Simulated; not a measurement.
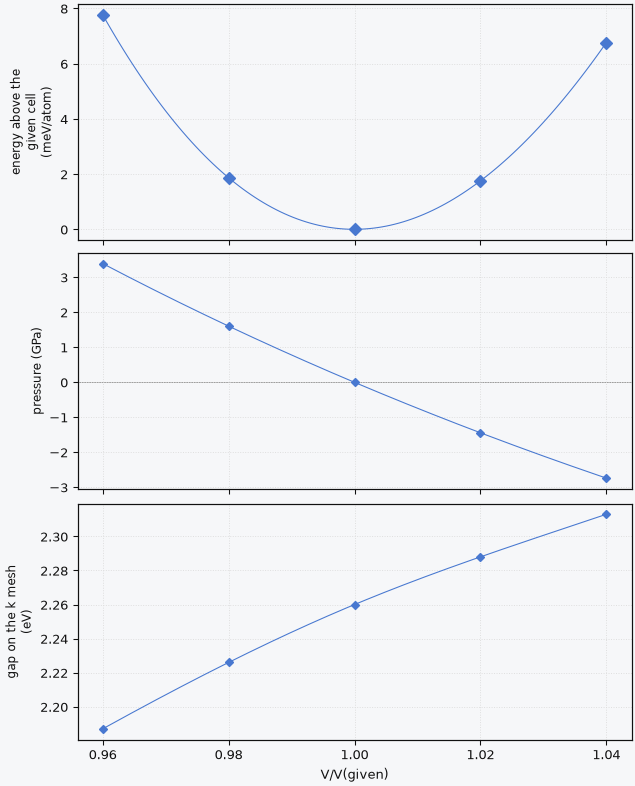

The plot gives the computed energy above the given cell, pressure and gap on the k mesh against V/V(given) for LuCl₃, space group Fm-3m (No. 225) (cell built by us, not taken from a database).

Cell as given: a = 4.759 Å, b = 4.759 Å, c = 4.759 Å, α = 60.00°, β = 60.00°, γ = 60.00°; 4 atoms.

Method: plane-wave density functional theory, PAW datasets, Gaussian smearing 0.05 eV: equation of state, the given cell scaled in volume with shape and atoms relaxed at each volume (as far as symmetry leaves them free); third-order Birch-Murnaghan fit. Level: PBEsol, no spin polarisation.

PAW set soft_2; wave cutoff 420 eV; k mesh 8×8×8.

V(given) is 19.06 Å³/atom.

Give the values behind the plot as a table.

```json
{"V/V(given)": "0.96", "energy above the given cell (meV/atom)": "7.77", "pressure (GPa)": "3.391", "gap on the k mesh (eV)": "2.187"}
{"V/V(given)": "0.98", "energy above the given cell (meV/atom)": "1.87", "pressure (GPa)": "1.602", "gap on the k mesh (eV)": "2.226"}
{"V/V(given)": "1.00", "energy above the given cell (meV/atom)": "0.00", "pressure (GPa)": "-0.004", "gap on the k mesh (eV)": "2.260"}
{"V/V(given)": "1.02", "energy above the given cell (meV/atom)": "1.76", "pressure (GPa)": "-1.446", "gap on the k mesh (eV)": "2.288"}
{"V/V(given)": "1.04", "energy above the given cell (meV/atom)": "6.76", "pressure (GPa)": "-2.741", "gap on the k mesh (eV)": "2.313"}
```

Note: the elastic constants find this structure unstable.

Timing: 5 of the runs behind this (PBEsol single point; inputs of 4 atoms) took 2.4 to 7.3 s of wall time each (median 2.8 s), on 4 threads (processor not recorded). The program was a development build.
